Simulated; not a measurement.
```yaml
crystal:
  lattice:
    - [0.00000, 2.52352, 2.52352]
    - [2.52352, 0.00000, 2.52352]
    - [2.52352, 2.52352, 0.00000]
  atoms:
    - { symbol: Gd, position: [0.50000, 0.50000, 0.50000] }
    - { symbol: N, position: [0.00000, 0.00000, 0.00000] }
```

Space group Fm-3m; started from the rocksalt prototype; changed on purpose from its base cell (volume × 1.040); computed pressure about −5 GPa in this cell.

Level of theory: DFT PBE, spin-orbit coupling, plane waves, PAW.

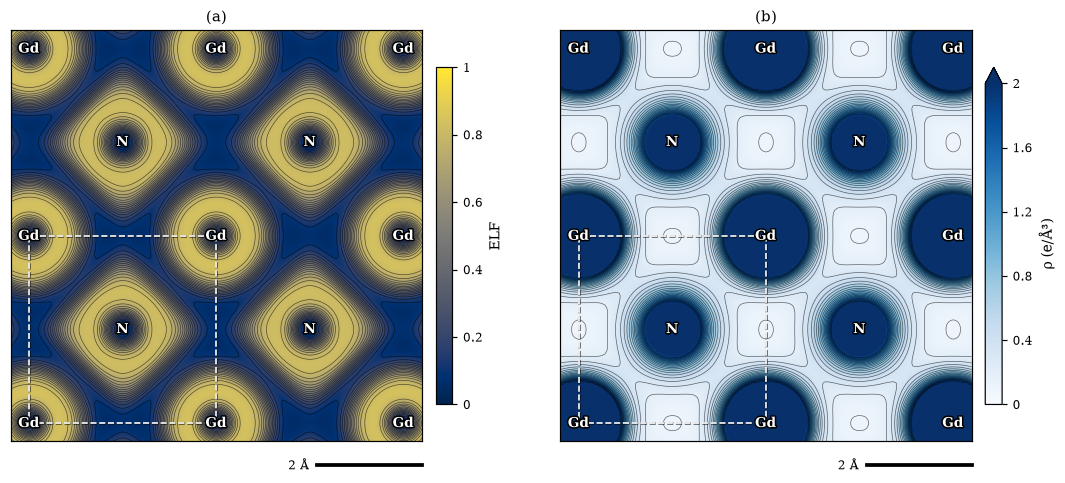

GdN. (a) electron localisation function; (b) valence charge density (pseudo) on the (110) plane of the calculation cell.

In a PAW calculation such maps are meaningful between the atoms, not at the nuclei.

Read the bonding off the picture.

Answer.
- Atoms in the plane: Gd and N.
- Gd–N (2.52 Å): ρ is about 0.34 e/Å³ halfway; the ELF peaks at about 0.80 in the valence shell of N, 0.7 Å from its nucleus, and drops to about 0.15 between the two atoms; no shared electron pair shows on this line.
- Between the atoms the lowest density in this plane is 0.09 e/Å³.
- The features right at Gd lie inside the PAW spheres, where the map follows smoothed inner orbitals and isn't to be read closely.

Cost: a run of the PBE single point with spin-orbit coupling behind this (2 atoms in its input) took 23 s (wall time) on 4 threads of Intel Xeon Platinum 8488C (Sapphire Rapids), with a peak memory of 0.79 GiB. The host was shared, so the time is rough. The program was a development build.
